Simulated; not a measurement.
Run report: BP, band-structure calculation

The run: band-structure calculation of BP (P6₃mc, 4 atoms in the cell). Method and program: DFT, PBE, plane waves, PAW, no spin polarisation.

The structure was built on a prototype by a generator. The geometry comes from this level: r2SCAN (a point of a series of strains). Figures and captions count atoms from 1; the log counts them from 0 in places.

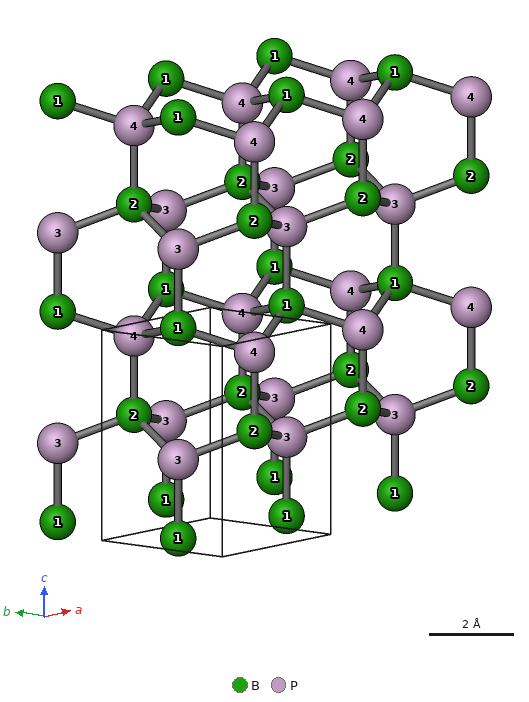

*The structure as given in the input (ball-and-stick view of the cell of the calculation, repeated 3 × 2 × 2, seen at an oblique angle; atoms are numbered from 1 in the order of the input).*

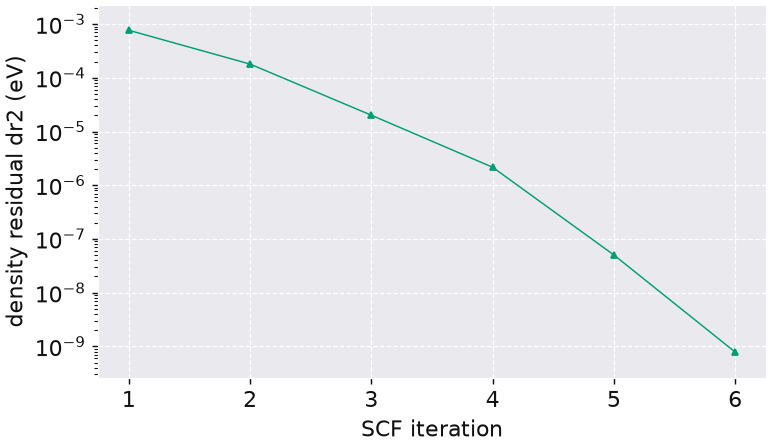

*Convergence of the self-consistent field: density residual dr2 against the SCF iteration.*

The residual falls at every step.

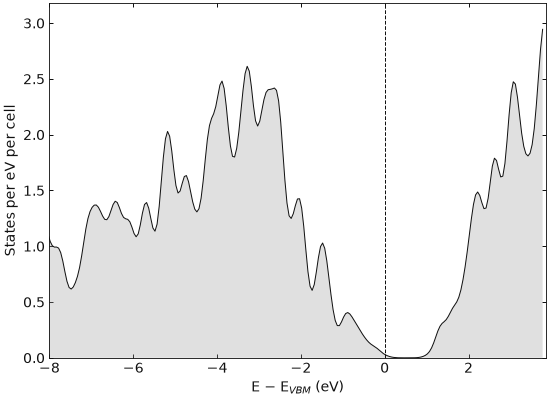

*Density of states (the curve is built from the levels of the k mesh with Gaussians 0.3 eV wide, which also blur the band edges), with energies from the valence-band top.*

There is a gap of 1.04 eV on the k-point mesh. Small ripples come from the finite k-point mesh.

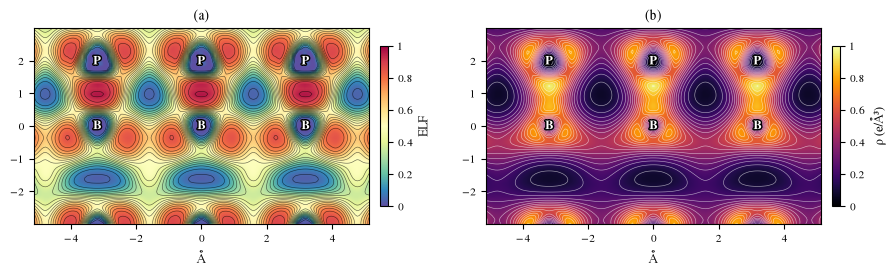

*(a) electron localisation function; (b) valence pseudo-density on the (100) plane of the conventional cell.*

The plane passes through B and P nuclei. B–P (1.98 Å): ρ at the midpoint is about 0.87 e/Å³; the ELF peaks at about 0.95 between the atoms, which marks localised, shared-pair bonding. Away from the nuclei the density in this plane falls to 0.07 e/Å³ at its lowest. The plotted fields are those of the smooth pseudo-waves, so they aren't physical inside the PAW spheres.

The input that produced these results follows, with the program's output.

## Input file
```yaml
crystal:
  lattice:
    - [3.1908130126, 0.0, 0.0]
    - [-1.5954065063, 2.7633251277, 0.0]
    - [0.0, 0.0, 5.2953715182]
  atoms:
    - { symbol: B, position: [0.3333333333, 0.6666666667, 0.0004301681] }
    - { symbol: B, position: [0.6666666667, 0.3333333333, 0.5004301681] }
    - { symbol: P, position: [0.3333333333, 0.6666666667, 0.3745698319] }
    - { symbol: P, position: [0.6666666667, 0.3333333333, 0.8745698319] }
kpoints:
  mp_grid: { grid: [12, 12, 6] }
  band_path:
    path:
      - [0.0, 0.0, 0.0]
      - [0.5, 0.0, 0.0]
      - [0.3333333333, 0.3333333333, 0.0]
      - [0.0, 0.0, 0.5]
      - [0.5, 0.0, 0.5]
      - [0.3333333333, 0.3333333333, 0.5]
    npoints: 1
hamiltonian:
  xc: pbe
scf:
  occupations: { method: fermi_dirac, width: 0.02 }
  n_extra_bands: 5
output:
  forces: true
  stress: true
  eigenvalues: true
  write_density: true
  write_potential: true
  elf: true
  volumetric_format: npy
```

Launched with:
```bash
dft run input.yaml --threads 2 --pin off --max-ram 2211MiB --backend cpu --events-out ev --progress --plain --runs-dir out
```

## What the program printed
```
scf.n_extra_bands = 5 over 8 filled bands (N_el = 16.0): the run solves 13 bands
Engine: dft, x86_64-unknown-linux-gnu
Pseudopotentials: kind: paw
Pseudopotential: B, paw, valence charge 3, recommended cutoff 420 eV (normal), B.paw
Pseudopotential: P, paw, valence charge 5, recommended cutoff 420 eV (normal), P.paw
Functional definition: PBE
  parameter kappa = 0.804
  parameter beta = 0.06672455060314922
  exchange = pbe_x(kappa = kappa, mu = beta*pi^2/3)
  correlation = pbe_c(beta = beta)
Crystal: 4 atoms, lattice volume = 46.691 Å³
Basis set: ecut = 420 eV, 917 PW (Γ), exchange–correlation on 48×48×72 points (8 copies of the dense FFT grid, shifted against one another)
Bands: 13, of which v1, the nominal top of the filled ones, is band 8 counted from 1 (7 counted from 0)
Symmetry: 12 space group operations
Space group: P63mc (ITA 186), of the structure as read, at distance tolerance 3.6e-5 Å
k-points: 76 of 864 (time reversal used)
Non-local potential: B, projectors of the file, l = 0: 2, l = 1: 2, l = 2: 1
Non-local potential: P, projectors of the file, l = 0: 2, l = 1: 2, l = 2: 2
PAW form: soft (Blöchl's): semilocal exchange-correlation on the pseudo side does not see the compensation charge
PAW one-centre angular grid: B, 110 points (default); XC on 64 Gauss nodes
PAW one-centre angular grid: P, 110 points (default); XC on 64 Gauss nodes
Initial density: superposition of atomic densities (neutral atoms: chi_scale 0, normalization atom), corrected by the library's trained network
Initial wavefunctions: pseudopotential atomic-orbital guess
Functional: x = pbe(κ = 0.804, μ = 0.2195149727645171), c = pbe(β = 0.06672455060314922)
SCF iter   1: F=—  HF=-1824.848581 eV  |F-HF|=—  |Δ(HF+E_count)|=         —  Δρ=1.65e-3  dr2=7.67e-4  ethr=1.77e-3  ⟨swp⟩=6.5  Hψ=7146  notcnv=0
preconditioner: auto → none  [insulator: Δε(μ)=1.033 eV  Ē_g=11.220 eV  σ=0.020 eV  W_gap=1.00  n_scr=8 (ndim 8)  ℏωp=21.7 eV  f_vac=0.000  D(μ)=0.00/eV (n_scr^D=0)  ε∞_Penn≈4.8]
SCF iter   2: F=—  HF=-1824.849072 eV  |F-HF|=—  |Δ(HF+E_count)|=   4.91e-4  Δρ=7.89e-4  dr2=1.80e-4  ethr=4.79e-6  ⟨swp⟩=2.1  Hψ=2348  notcnv=0  defer=26
SCF iter   3: F=—  HF=-1824.849102 eV  |F-HF|=—  |Δ(HF+E_count)|=   3.02e-5  Δρ=3.12e-4  dr2=2.01e-5  ethr=1.12e-6  ⟨swp⟩=2.4  Hψ=1459  notcnv=0  defer=26
SCF iter   4: F=—  HF=-1824.849120 eV  |F-HF|=—  |Δ(HF+E_count)|=   1.76e-5  Δρ=7.76e-5  dr2=2.16e-6  ethr=1.25e-7  ⟨swp⟩=2.0  Hψ=1505  notcnv=0  defer=26
iter 5 did not close the SCF: its close was put off for the readings that it lacked (scf_convergence_deferred on its scf_iter line)
SCF iter   5: F=-1824.849121 eV  HF=-1824.849121 eV  |F-HF|=3.10e-8  |Δ(HF+E_count)|=   6.33e-7  Δρ=9.36e-6  dr2=5.02e-8  ethr=1.35e-8  ⟨swp⟩=2.0  Hψ=1482  notcnv=0  defer=26
SCF iter   6: F=-1824.849121 eV  HF=-1824.849121 eV  |F-HF|=2.32e-10  |Δ(HF+E_count)|=   8.52e-9  Δρ=1.28e-6  dr2=7.82e-10  ethr=3.14e-10  ⟨swp⟩=9.5  Hψ=7239  notcnv=0
SCF 1 converged in 6 iterations: F = -1824.849121 eV  dr2 = 7.82e-10
  greatest PAW one-centre occupation: 0.775 electrons in one spin orbital (limit 2), on the P atom at site 3 (counted from 0), in its partial waves of l = 0
NSCF: frozen V_eff on 6 k-points
SCF converged after 6 iterations
Free energy (F): -1824.849121 eV
Harris-Foulkes:  -1824.849121 eV  (|F-HF|=2.32e-10)
Internal energy: -1824.849121 eV  (E = F + TS)
E sigma→0 (E₀):  -1824.849121 eV
Fermi energy:    10.098774 eV
--- Per-component energies (eV) ---
  E_band       = 44.489957
  E_kinetic    = 243.471898
  E_local      = -136.979578  (includes V_loc(G=0)·N_el)
  E_nonlocal   = 90.034010
  E_hartree    = 34.740673
  E_xc         = -189.744515
  E_vxc        = -201.102584  (∫ρ·V_xc dr)
  E_paw        = -1295.926061  (= ΣΔE_a)
  E_vpaw       = -20.415054  (= ΣTr[D̂ρ^β])
  E_aug_tail   = 0.000001  (compensation charges beyond the density's cutoff)
  E_ewald      = -570.445549
  E_smearing   = -0.000000  (= −TS)
  E_closure    = 0.000000  (closes the sum)
  Σ components = -1824.849121   (vs F -1824.849121, Δ=0.00e0)
--- Forces (eV/Å), atoms counted from 1 ---
  atom   1  B      0.00000000    -0.00000000     0.00052586
  atom   2  B      0.00000000     0.00000000     0.00052586
  atom   3  P      0.00000000    -0.00000000    -0.00052302
  atom   4  P     -0.00000000     0.00000000    -0.00052302
  max |Σ_I F_I| component: 5.68e-6 eV/Å
--- Stress (GPa, compression-positive) ---
        1.346378      -0.000000      -0.000000
        0.000000       1.346378       0.000000
       -0.000000       0.000000       1.011451
  P = ⅓ Tr σ = 1.2347 GPa (12.347 kbar)
--- Band table (eV; the first three rows and the last of 76) ---
  k-point 0: bands = ["-6.2035", "-2.9768", "0.2216", "7.4662", "7.4662", "9.1391", "9.5800", "9.5800", "12.3254", "12.3254", "12.7713", "12.7816", "15.3330"]
  k-point 1: bands = ["-6.0809", "-3.4644", "0.9346", "7.5640", "7.5640", "8.1882", "9.3478", "9.3478", "12.5450", "12.5450", "12.8466", "13.1550", "15.0679"]
  k-point 2: bands = ["-5.7163", "-4.3325", "2.4694", "6.3261", "7.8488", "7.8488", "8.8365", "8.8365", "13.0275", "13.0657", "13.0657", "13.4052", "14.4460"]
  k-point 75: bands = ["-1.5627", "-1.5627", "0.8648", "0.8648", "3.1141", "3.1141", "6.7252", "6.7252", "12.7145", "12.7145", "14.4529", "14.4529", "17.7281"]
```

## File rho_z.tsv
```
# z_ang	rho[e/angstrom^3]
# format = dft-planar-average/11
# lattice	3.190813013	0.000000000	0.000000000
# lattice	-1.595406506	2.763325128	0.000000000
# lattice	0.000000000	0.000000000	5.295371518
# sites	4
# site	5	0.000000000	1.842216752	0.002277900
# site	5	1.595406506	0.921108376	2.649963659
# site	15	0.000000000	1.842216752	1.983486419
# site	15	1.595406506	0.921108376	4.631172179
0.000000	4.542676e-1
0.147094	3.872401e-1
0.294187	3.255415e-1
0.441281	2.743354e-1
0.588375	2.351249e-1
0.735468	2.103925e-1
0.882562	2.020027e-1
1.029656	2.095972e-1
1.176749	2.306699e-1
1.323843	2.594141e-1
1.470937	2.884897e-1
1.618030	3.168115e-1
1.765124	3.527730e-1
1.912217	4.034883e-1
2.059311	4.628333e-1
2.206405	5.127849e-1
2.353498	5.324276e-1
2.500592	5.100663e-1
2.647686	4.542676e-1
2.794779	3.872401e-1
2.941873	3.255415e-1
3.088967	2.743354e-1
3.236060	2.351249e-1
3.383154	2.103925e-1
3.530248	2.020027e-1
3.677341	2.095972e-1
3.824435	2.306699e-1
3.971529	2.594141e-1
4.118622	2.884897e-1
4.265716	3.168115e-1
4.412810	3.527730e-1
4.559903	4.034883e-1
4.706997	4.628333e-1
4.854091	5.127849e-1
5.001184	5.324276e-1
5.148278	5.100663e-1
```

## File v_z.tsv
```
# z_ang	v_es[eV]	v_tot[eV]
# format = dft-planar-average/11
# xc	pbe
# density_cutoff_ev	1680
# datasets	B=:simpson_from_first_knot:soft	P=:simpson_from_first_knot:soft
# lattice	3.190813013	0.000000000	0.000000000
# lattice	-1.595406506	2.763325128	0.000000000
# lattice	0.000000000	0.000000000	5.295371518
# sites	4
# site	5	0.000000000	1.842216752	0.002277900
# site	5	1.595406506	0.921108376	2.649963659
# site	15	0.000000000	1.842216752	1.983486419
# site	15	1.595406506	0.921108376	4.631172179
0.000000	-2.168282e0	-1.449750e1
0.147094	4.777033e-1	-1.115953e1
0.294187	3.239468e0	-7.557750e0
0.441281	6.038275e0	-3.959736e0
0.588375	8.402226e0	-9.325177e-1
0.735468	9.782669e0	9.262240e-1
0.882562	1.015266e1	1.442379e0
1.029656	9.752432e0	9.430880e-1
1.176749	8.477484e0	-5.604820e-1
1.323843	6.115771e0	-3.422997e0
1.470937	2.972510e0	-7.222982e0
1.618030	-2.168787e-1	-1.116916e1
1.765124	-2.779519e0	-1.457945e1
1.912217	-4.457100e0	-1.700018e1
2.059311	-5.525839e0	-1.854133e1
2.206405	-6.108930e0	-1.926439e1
2.353498	-5.835769e0	-1.888620e1
2.500592	-4.440827e0	-1.722098e1
2.647686	-2.168282e0	-1.449750e1
2.794779	4.777033e-1	-1.115953e1
2.941873	3.239468e0	-7.557750e0
3.088967	6.038275e0	-3.959736e0
3.236060	8.402226e0	-9.325177e-1
3.383154	9.782669e0	9.262240e-1
3.530248	1.015266e1	1.442379e0
3.677341	9.752432e0	9.430880e-1
3.824435	8.477484e0	-5.604820e-1
3.971529	6.115771e0	-3.422997e0
4.118622	2.972510e0	-7.222982e0
4.265716	-2.168787e-1	-1.116916e1
4.412810	-2.779519e0	-1.457945e1
4.559903	-4.457100e0	-1.700018e1
4.706997	-5.525839e0	-1.854133e1
4.854091	-6.108930e0	-1.926439e1
5.001184	-5.835769e0	-1.888620e1
5.148278	-4.440827e0	-1.722098e1
```

## Results in brief

| quantity | value |
| --- | --- |
| outcome | converged |
| space group (tolerance 0.01 Å) | P6₃mc (186) |
| electrons treated | 16 |
| free energy | −1824.8491 eV |
| Fermi energy | 10.099 eV |
| gap on the k-point mesh | 1.04 eV |
| pressure | 1.23 GPa |
| largest force (length of the vector) | 0.001 eV/Å |
| hardware | 2 threads of an x86-64 CPU, shared host |
| wall time | 9.6 s (CPU time 13 s) |
| peak memory | 0.37 GiB |
